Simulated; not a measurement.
# Geometry relaxation of GaSb (part 1 of 3)

GaSb (16 atoms in the cell), computed with DFT PBE, scalar-relativistic, plane waves, PAW, no spin polarisation.

It belongs to a series of runs on one base structure; here: (4,4) tube. Figures and captions count atoms from 1; the log counts them from 0 in places.

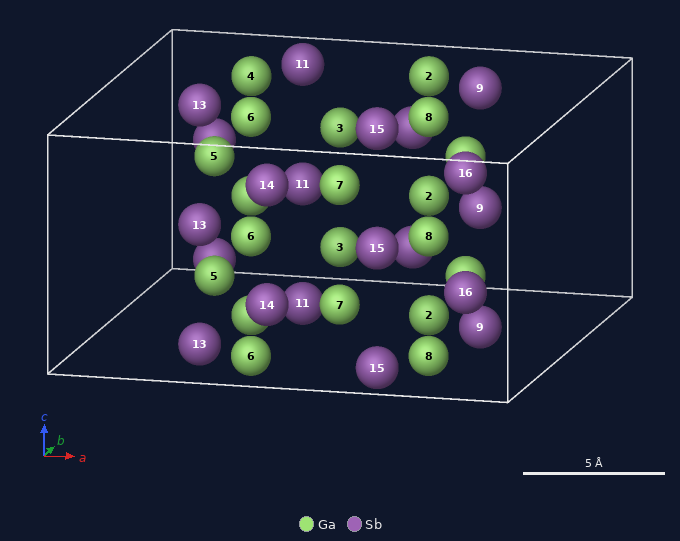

The input geometry (spheres-only view of the 2 repeat of the cell, with the vacuum cut short, seen slightly off an axis; atoms are numbered from 1 in the order of the input). An atom can appear more than once, as a periodic image.

Summary

```csv
quantity,value
outcome,converged
electrons treated,224
free energy,−82137.7178 eV
Fermi energy,−0.572 eV
gap on the k-point mesh,0.94 eV
final volume,1498.72 Å³
largest force (length of the vector) at the end,0.002 eV/Å
hardware,"4 threads of Arm Neoverse V1, 24 GiB of memory available, shared host"
wall time,4.9 min (CPU time 19 min)
peak memory,4.6 GiB
```

The program warns: the exchange-correlation potential is rough where the density is thin.

Input
```yaml
crystal:
  lattice:
    - [18.5, 0.0, 0.0]
    - [0.0, 18.8, 0.0]
    - [0.0, 0.0, 4.3757281186]
  atoms:
    - { symbol: Ga, position: [0.7337317181, 0.5616288385, 0.5] }
    - { symbol: Ga, position: [0.6209884402, 0.7062141129, 0.0] }
    - { symbol: Ga, position: [0.4373717749, 0.7300019567, 0.5] }
    - { symbol: Ga, position: [0.2904418745, 0.6190577736, 0.0] }
    - { symbol: Ga, position: [0.2662682819, 0.4383711615, 0.5] }
    - { symbol: Ga, position: [0.3790115598, 0.2937858871, 0.0] }
    - { symbol: Ga, position: [0.5626282251, 0.2699980433, 0.5] }
    - { symbol: Ga, position: [0.7095581255, 0.3809422264, 0.0] }
    - { symbol: Sb, position: [0.7421729618, 0.6375874764, 0.0] }
    - { symbol: Sb, position: [0.5723754459, 0.7657985937, 0.5] }
    - { symbol: Sb, position: [0.3601813753, 0.7383084997, 0.0] }
    - { symbol: Sb, position: [0.2298911588, 0.5712205185, 0.5] }
    - { symbol: Sb, position: [0.2578270382, 0.3624125236, 0.0] }
    - { symbol: Sb, position: [0.4276245541, 0.2342014063, 0.5] }
    - { symbol: Sb, position: [0.6398186247, 0.2616915003, 0.0] }
    - { symbol: Sb, position: [0.7701088412, 0.4287794815, 0.5] }
basis:
  ecutwfc: 420
kpoints:
  mp_grid: { grid: [1, 1, 11] }
hamiltonian:
  xc: pbe
scf:
  occupations: { method: gaussian, width: 0.05 }
output:
  forces: true
  stress: true
  eigenvalues: true
  populations: true
  write_density: true
  write_potential: true
  elf: true
  volumetric_format: npy
relax:
  adjacent_minimum: "off"
  f_tol: 0.02
  max_steps: 45
  cell: { fix: [a, b, alpha, beta, gamma], stress_tol: 0.03 }
```

Launch command:
```bash
dft run input.yaml --threads 4 --pin off --max-ram 11264MiB --backend cpu --events-out ev --progress --plain --runs-dir out
```

What the program printed
```
Engine: dft, aarch64-unknown-linux-gnu
Pseudopotentials: kind: paw
Pseudopotential: Ga, paw, valence charge 13, recommended cutoff 420 eV (normal), Ga.paw
Pseudopotential: Sb, paw, valence charge 15, recommended cutoff 420 eV (normal), Sb.paw
Functional definition: PBE
  parameter kappa = 0.804
  parameter beta = 0.06672455060314922
  exchange = pbe_x(kappa = kappa, mu = beta*pi^2/3)
  correlation = pbe_c(beta = beta)
Crystal: 16 atoms, lattice volume = 1521.878 Å³
Basis set: ecut = 420 eV, 29805 PW (Γ), exchange–correlation on 250×256×60 points (8 copies of the dense FFT grid, shifted against one another)
Bands: 135, of which v1, the nominal top of the filled ones, is band 112 counted from 1 (111 counted from 0)
Symmetry: 4 space group operations
Space group: P2/m (ITA 10), of the structure as read, at distance tolerance 1.2e-4 Å
k-points: 6 of 11
Non-local potential: Ga, projectors of the file, l = 0: 2, l = 1: 2, l = 2: 3, l = 3: 1
Non-local potential: Sb, projectors of the file, l = 0: 2, l = 1: 2, l = 2: 2, l = 3: 2
PAW form: soft (Blöchl's): semilocal exchange-correlation on the pseudo side does not see the compensation charge
PAW one-centre angular grid: Ga, 590 points (default); XC on 64 Gauss nodes
PAW one-centre angular grid: Sb, 590 points (default); XC on 64 Gauss nodes
Initial density: superposition of atomic densities (neutral atoms: chi_scale 0, normalization atom), corrected by the library's trained network
Initial wavefunctions: pseudopotential atomic-orbital guess
Functional: x = pbe(κ = 0.804, μ = 0.2195149727645171), c = pbe(β = 0.06672455060314922)
SCF iter   1: F=—  HF=-82137.568564 eV  |F-HF|=—  |Δ(HF+E_count)|=         —  Δρ=1.27e-3  dr2=5.68e-2  ethr=1.77e-3  ⟨swp⟩=7.2  Hψ=3216  notcnv=0  defer=10
preconditioner: auto → Resta (q_TF=auto, 1.982 Å⁻¹)  ε∞=1.8  [insulator: Δε(μ)=1.036 eV  Ē_g=13.099 eV  σ=0.050 eV  W_gap=1.00  n_scr=206 (ndim 8)  ℏωp=11.4 eV  f_vac=0.623  D(μ)=0.00/eV (n_scr^D=0)  ε∞_Penn≈1.8  vacuum switching on, ρ_ref=1.2e-2 e/Å³]
SCF iter   2: F=—  HF=-82137.562857 eV  |F-HF|=—  |Δ(HF+E_count)|=   5.71e-3  Δρ=7.74e-4  dr2=1.61e-2  ethr=2.54e-5  ⟨swp⟩=2.7  Hψ=1780  notcnv=0  defer=88
SCF iter   3: F=—  HF=-82137.565637 eV  |F-HF|=—  |Δ(HF+E_count)|=   2.78e-3  Δρ=3.67e-4  dr2=5.89e-3  ethr=7.17e-6  ⟨swp⟩=3.0  Hψ=1261  notcnv=0  defer=88
SCF iter   4: F=—  HF=-82137.566655 eV  |F-HF|=—  |Δ(HF+E_count)|=   1.02e-3  Δρ=1.11e-4  dr2=1.98e-4  ethr=2.63e-6  ⟨swp⟩=2.0  Hψ=853  notcnv=0  defer=88
SCF iter   5: F=—  HF=-82137.566699 eV  |F-HF|=—  |Δ(HF+E_count)|=   4.44e-5  Δρ=4.08e-5  dr2=3.52e-5  ethr=8.84e-8  ⟨swp⟩=2.0  Hψ=1387  notcnv=0  defer=88
SCF iter   6: F=—  HF=-82137.566389 eV  |F-HF|=—  |Δ(HF+E_count)|=   3.10e-4  Δρ=2.12e-5  dr2=4.11e-5  ethr=1.57e-8  ⟨swp⟩=2.0  Hψ=1395  notcnv=0  defer=88
SCF iter   7: F=—  HF=-82137.566387 eV  |F-HF|=—  |Δ(HF+E_count)|=   2.70e-6  Δρ=9.21e-6  dr2=8.12e-6  ethr=1.57e-8  ⟨swp⟩=2.0  Hψ=842  notcnv=0  defer=88
SCF iter   8: F=—  HF=-82137.566386 eV  |F-HF|=—  |Δ(HF+E_count)|=   5.21e-7  Δρ=3.39e-6  dr2=2.22e-7  ethr=3.63e-9  ⟨swp⟩=3.0  Hψ=1147  notcnv=0  defer=88
SCF iter   9: F=-82137.566386 eV  HF=-82137.566386 eV  |F-HF|=3.83e-8  |Δ(HF+E_count)|=   2.28e-7  Δρ=1.16e-6  dr2=2.15e-8  ethr=4.46e-11  ⟨swp⟩=19.8  Hψ=6559  notcnv=0
SCF 1 converged in 9 iterations: F = -82137.566386 eV  dr2 = 2.15e-8
  greatest PAW one-centre occupation: 0.995 electrons in one spin orbital (limit 2), on the Sb atom at site 14 (counted from 0), in its partial waves of l = 2
relax step   1: F+E_penalty+E_count = -82137.56638625 eV  Δ(F+E_penalty+E_count) = +0.000e0 eV  max|allowed force component| = 3.337e-1 eV/Å  Δτ_max = 0.0000 Å  P = +0.254 GPa  Ω = 1521.878 Å³  fix = [a, b, alpha, beta, gamma]  reactions: a +0.436, b +0.436 GPa; gamma +0.000 GPa/rad  (9 SCF iters, dr2 threshold 1.00e-7 eV, accepted)
Crystal: 16 atoms, lattice volume = 1485.200 Å³
Basis set: ecut = 420 eV, 28973 PW (Γ), exchange–correlation on 250×256×60 points (8 copies of the dense FFT grid, shifted against one another)
Initial density: handed on by an earlier stage of this run
Initial wavefunctions: those handed on with the density
iter 1 solved again at ethr=1.38e-4 eV; its pass at ethr=3.10e-3 eV (dr2=3.09e-1 eV) is discarded
SCF iter   1: F=—  HF=-82137.689139 eV  |F-HF|=—  |Δ(HF+E_count)|=         —  Δρ=4.17e-3  dr2=3.19e-1  ethr=1.38e-4  ⟨swp⟩=3.7  Hψ=3984  notcnv=0
preconditioner: auto → Resta (q_TF=auto, 1.991 Å⁻¹)  ε∞=1.8  [insulator: Δε(μ)=0.903 eV  Ē_g=12.973 eV  σ=0.050 eV  W_gap=1.00  n_scr=202 (ndim 8)  ℏωp=11.6 eV  f_vac=0.605  D(μ)=0.00/eV (n_scr^D=0)  ε∞_Penn≈1.8  vacuum switching on, ρ_ref=1.2e-2 e/Å³]
SCF iter   2: F=—  HF=-82137.644800 eV  |F-HF|=—  |Δ(HF+E_count)|=   4.43e-2  Δρ=1.99e-3  dr2=8.37e-2  ethr=1.38e-4  ⟨swp⟩=4.2  Hψ=1253  notcnv=0
SCF iter   3: F=—  HF=-82137.638052 eV  |F-HF|=—  |Δ(HF+E_count)|=   6.75e-3  Δρ=1.22e-3  dr2=2.63e-2  ethr=3.74e-5  ⟨swp⟩=3.3  Hψ=1094  notcnv=0
SCF iter   4: F=—  HF=-82137.636970 eV  |F-HF|=—  |Δ(HF+E_count)|=   1.08e-3  Δρ=2.69e-4  dr2=7.73e-4  ethr=1.17e-5  ⟨swp⟩=2.0  Hψ=999  notcnv=0
SCF iter   5: F=—  HF=-82137.636937 eV  |F-HF|=—  |Δ(HF+E_count)|=   3.33e-5  Δρ=9.03e-5  dr2=8.08e-5  ethr=3.45e-7  ⟨swp⟩=2.0  Hψ=1242  notcnv=0
SCF iter   6: F=—  HF=-82137.636902 eV  |F-HF|=—  |Δ(HF+E_count)|=   3.46e-5  Δρ=2.58e-5  dr2=7.98e-6  ethr=3.61e-8  ⟨swp⟩=2.0  Hψ=1241  notcnv=0
SCF iter   7: F=—  HF=-82137.636909 eV  |F-HF|=—  |Δ(HF+E_count)|=   6.59e-6  Δρ=7.02e-6  dr2=3.22e-6  ethr=7.14e-10  ⟨swp⟩=16.2  Hψ=7404  notcnv=0
SCF iter   8: F=—  HF=-82137.636909 eV  |F-HF|=—  |Δ(HF+E_count)|=   4.00e-7  Δρ=4.52e-6  dr2=2.90e-6  ethr=7.14e-10  ⟨swp⟩=13.0  Hψ=6331  notcnv=0
SCF iter   9: F=-82137.636909 eV  HF=-82137.636909 eV  |F-HF|=3.30e-7  |Δ(HF+E_count)|=   2.41e-7  Δρ=2.06e-6  dr2=4.27e-7  ethr=7.14e-10  ⟨swp⟩=8.2  Hψ=5376  notcnv=0
SCF 2 converged in 9 iterations: F = -82137.636909 eV  dr2 = 4.27e-7
  greatest PAW one-centre occupation: 0.995 electrons in one spin orbital (limit 2), on the Sb atom at site 12 (counted from 0), in its partial waves of l = 2
relax step   2: F+E_penalty+E_count = -82137.63690853 eV  Δ(F+E_penalty+E_count) = -7.052e-2 eV  max|allowed force component| = 2.857e-1 eV/Å  Δτ_max = 0.1944 Å  P = -0.160 GPa  Ω = 1485.200 Å³  energy of the carried Pulay correction = +2.332e-3 eV  fix = [a, b, alpha, beta, gamma]  reactions: a -0.234, b -0.234 GPa; gamma +0.000 GPa/rad  (9 SCF iters, dr2 threshold 1.60e-6 eV, accepted)
Crystal: 16 atoms, lattice volume = 1499.563 Å³
Basis set: ecut = 420 eV, 29385 PW (Γ), exchange–correlation on 250×256×60 points (8 copies of the dense FFT grid, shifted against one another)
iter 1 solved again at ethr=1.52e-5 eV; its pass at ethr=3.10e-3 eV (dr2=3.39e-2 eV) is discarded
SCF iter   1: F=—  HF=-82137.728020 eV  |F-HF|=—  |Δ(HF+E_count)|=         —  Δρ=1.41e-3  dr2=3.48e-2  ethr=1.52e-5  ⟨swp⟩=2.8  Hψ=3780  notcnv=0
preconditioner: auto → Resta (q_TF=auto, 1.987 Å⁻¹)  ε∞=1.8  [insulator: Δε(μ)=0.904 eV  Ē_g=13.013 eV  σ=0.050 eV  W_gap=1.00  n_scr=202 (ndim 8)  ℏωp=11.5 eV  f_vac=0.614  D(μ)=0.00/eV (n_scr^D=0)  ε∞_Penn≈1.8  vacuum switching on, ρ_ref=1.2e-2 e/Å³]
SCF iter   2: F=—  HF=-82137.720308 eV  |F-HF|=—  |Δ(HF+E_count)|=   7.71e-3  Δρ=6.95e-4  dr2=7.51e-3  ethr=1.52e-5  ⟨swp⟩=2.0  Hψ=953  notcnv=0
SCF iter   3: F=—  HF=-82137.719180 eV  |F-HF|=—  |Δ(HF+E_count)|=   1.13e-3  Δρ=3.53e-4  dr2=3.18e-3  ethr=3.35e-6  ⟨swp⟩=2.3  Hψ=1026  notcnv=0
SCF iter   4: F=—  HF=-82137.718703 eV  |F-HF|=—  |Δ(HF+E_count)|=   4.77e-4  Δρ=6.05e-5  dr2=5.80e-5  ethr=1.42e-6  ⟨swp⟩=2.0  Hψ=929  notcnv=0
SCF iter   5: F=—  HF=-82137.718354 eV  |F-HF|=—  |Δ(HF+E_count)|=   3.49e-4  Δρ=2.68e-5  dr2=1.86e-5  ethr=2.59e-8  ⟨swp⟩=2.0  Hψ=1242  notcnv=0
SCF iter   6: F=—  HF=-82137.718351 eV  |F-HF|=—  |Δ(HF+E_count)|=   3.07e-6  Δρ=1.05e-5  dr2=7.94e-6  ethr=8.30e-9  ⟨swp⟩=2.0  Hψ=1242  notcnv=0
SCF iter   7: F=-82137.718350 eV  HF=-82137.718350 eV  |F-HF|=5.03e-7  |Δ(HF+E_count)|=   2.50e-7  Δρ=5.84e-6  dr2=1.13e-6  ethr=7.14e-10  ⟨swp⟩=15.2  Hψ=6972  notcnv=0
SCF 3 converged in 7 iterations: F = -82137.718350 eV  dr2 = 1.13e-6
relax step   3: F+E_penalty+E_count = -82137.71834983 eV  Δ(F+E_penalty+E_count) = -8.144e-2 eV  max|allowed force component| = 2.355e-2 eV/Å  Δτ_max = 0.0630 Å  P = -0.014 GPa  Ω = 1499.563 Å³  energy of the carried Pulay correction = +1.412e-3 eV  fix = [a, b, alpha, beta, gamma]  reactions: a -0.007, b -0.007 GPa; gamma +0.000 GPa/rad  (7 SCF iters, dr2 threshold 1.60e-6 eV, accepted)
Crystal: 16 atoms, lattice volume = 1498.719 Å³
Basis set: ecut = 420 eV, 29361 PW (Γ), exchange–correlation on 250×256×60 points (8 copies of the dense FFT grid, shifted against one another)
iter 1 solved again at ethr=4.43e-7 eV; its pass at ethr=3.10e-3 eV (dr2=9.92e-4 eV) is discarded
SCF iter   1: F=—  HF=-82137.719756 eV  |F-HF|=—  |Δ(HF+E_count)|=         —  Δρ=3.34e-4  dr2=1.19e-3  ethr=4.43e-7  ⟨swp⟩=3.2  Hψ=3542  notcnv=0
preconditioner: auto → Resta (q_TF=auto, 1.988 Å⁻¹)  ε∞=1.8  [insulator: Δε(μ)=0.940 eV  Ē_g=13.029 eV  σ=0.050 eV  W_gap=1.00  n_scr=202 (ndim 8)  ℏωp=11.5 eV  f_vac=0.613  D(μ)=0.00/eV (n_scr^D=0)  ε∞_Penn≈1.8  vacuum switching on, ρ_ref=1.2e-2 e/Å³]
SCF iter   2: F=—  HF=-82137.719666 eV  |F-HF|=—  |Δ(HF+E_count)|=   8.94e-5  Δρ=1.57e-4  dr2=4.24e-4  ethr=4.43e-7  ⟨swp⟩=3.0  Hψ=1592  notcnv=0
SCF iter   3: F=—  HF=-82137.719642 eV  |F-HF|=—  |Δ(HF+E_count)|=   2.44e-5  Δρ=9.07e-5  dr2=1.00e-4  ethr=1.89e-7  ⟨swp⟩=2.0  Hψ=912  notcnv=0
SCF iter   4: F=—  HF=-82137.719647 eV  |F-HF|=—  |Δ(HF+E_count)|=   5.29e-6  Δρ=2.66e-5  dr2=1.24e-5  ethr=4.48e-8  ⟨swp⟩=2.3  Hψ=1035  notcnv=0
SCF iter   5: F=—  HF=-82137.719292 eV  |F-HF|=—  |Δ(HF+E_count)|=   3.55e-4  Δρ=7.51e-6  dr2=6.19e-6  ethr=5.55e-9  ⟨swp⟩=2.3  Hψ=1314  notcnv=0
SCF iter   6: F=—  HF=-82137.719292 eV  |F-HF|=—  |Δ(HF+E_count)|=   5.12e-7  Δρ=3.24e-6  dr2=9.92e-8  ethr=2.76e-9  ⟨swp⟩=2.0  Hψ=879  notcnv=0
SCF iter   7: F=-82137.719292 eV  HF=-82137.719292 eV  |F-HF|=1.47e-8  |Δ(HF+E_count)|=   5.75e-8  Δρ=1.21e-6  dr2=1.36e-8  ethr=1.55e-11  ⟨swp⟩=14.0  Hψ=6205  notcnv=0
SCF 4 converged in 7 iterations: F = -82137.719292 eV  dr2 = 1.36e-8
relax step   4: F+E_penalty+E_count = -82137.71929171 eV  Δ(F+E_penalty+E_count) = -9.419e-4 eV  max|allowed force component| = 1.645e-3 eV/Å  Δτ_max = 0.0129 Å  P = +0.002 GPa  Ω = 1498.719 Å³  energy of the carried Pulay correction = +1.466e-3 eV  fix = [a, b, alpha, beta, gamma]  reactions: a +0.004, b +0.004 GPa; gamma +0.000 GPa/rad  (7 SCF iters, dr2 threshold 3.47e-8 eV, accepted)
Initial wavefunctions: pseudopotential atomic-orbital guess (no wavefunctions were taken with the density)
iter 1 solved again at ethr=4.15e-7 eV; its pass at ethr=3.10e-3 eV (dr2=9.29e-4 eV) is discarded
SCF iter   1: F=—  HF=-82137.718172 eV  |F-HF|=—  |Δ(HF+E_count)|=         —  Δρ=9.98e-6  dr2=3.55e-7  ethr=4.15e-7  ⟨swp⟩=3.7  Hψ=5477  notcnv=0
eigensolver tolerance schedule: the retry pair's looser diagonalisation over-reported the residual by 2612.08 of it (diagonalisation noise at 0.54 of the residual, at the tolerance the schedule requests for it); recorded, not acted on — ethr = c·dr2/N_el stays at c = 1.0e-1
preconditioner: auto → Resta (q_TF=auto, 1.988 Å⁻¹)  ε∞=1.8  [insulator: Δε(μ)=0.939 eV  Ē_g=13.026 eV  σ=0.050 eV  W_gap=1.00  n_scr=202 (ndim 8)  ℏωp=11.5 eV  f_vac=0.613  D(μ)=0.00/eV (n_scr^D=0)  ε∞_Penn≈1.8  vacuum switching on, ρ_ref=1.2e-2 e/Å³]
SCF iter   2: F=—  HF=-82137.717816 eV  |F-HF|=—  |Δ(HF+E_count)|=   3.56e-4  Δρ=7.40e-6  dr2=2.91e-7  ethr=1.59e-10  ⟨swp⟩=3.2  Hψ=2124  notcnv=0
SCF iter   3: F=—  HF=-82137.717816 eV  |F-HF|=—  |Δ(HF+E_count)|=   1.68e-7  Δρ=1.38e-6  dr2=1.63e-8  ethr=1.30e-10  ⟨swp⟩=2.0  Hψ=1242  notcnv=0
SCF iter   4: F=—  HF=-82137.717816 eV  |F-HF|=—  |Δ(HF+E_count)|=   8.85e-9  Δρ=3.12e-7  dr2=4.61e-9  ethr=7.29e-12  ⟨swp⟩=2.0  Hψ=1242  notcnv=0
SCF iter   5: F=—  HF=-82137.717816 eV  |F-HF|=—  |Δ(HF+E_count)|=  1.46e-11  Δρ=1.93e-7  dr2=2.33e-9  ethr=2.06e-12  ⟨swp⟩=2.0  Hψ=904  notcnv=0
SCF iter   6: F=—  HF=-82137.717816 eV  |F-HF|=—  |Δ(HF+E_count)|=  1.16e-10  Δρ=8.84e-8  dr2=2.71e-10  ethr=1.04e-12  ⟨swp⟩=1.5  Hψ=822  notcnv=0
SCF iter   7: F=-82137.717816 eV  HF=-82137.717816 eV  |F-HF|=2.91e-11  |Δ(HF+E_count)|=    0.00e0  Δρ=2.94e-8  dr2=3.04e-11  ethr=1.00e-12  ⟨swp⟩=8.7  Hψ=4121  notcnv=0
SCF 5 converged in 7 iterations: F = -82137.717816 eV  dr2 = 3.04e-11
relax step   5: F+E_penalty+E_count = -82137.71781595 eV  Δ(F+E_penalty+E_count) = +1.476e-3 eV  max|allowed force component| = 1.624e-3 eV/Å  Δτ_max = 0.0000 Å  P = +0.002 GPa  Ω = 1498.719 Å³  fix = [a, b, alpha, beta, gamma]  reactions: a +0.004, b +0.004 GPa; gamma +0.000 GPa/rad  stress off target by 2.34e-3 GPa on what of the cell is left free  SCF on the basis re-selected at this cell (its energy is not comparable with the rows above)  (7 SCF iters)
```
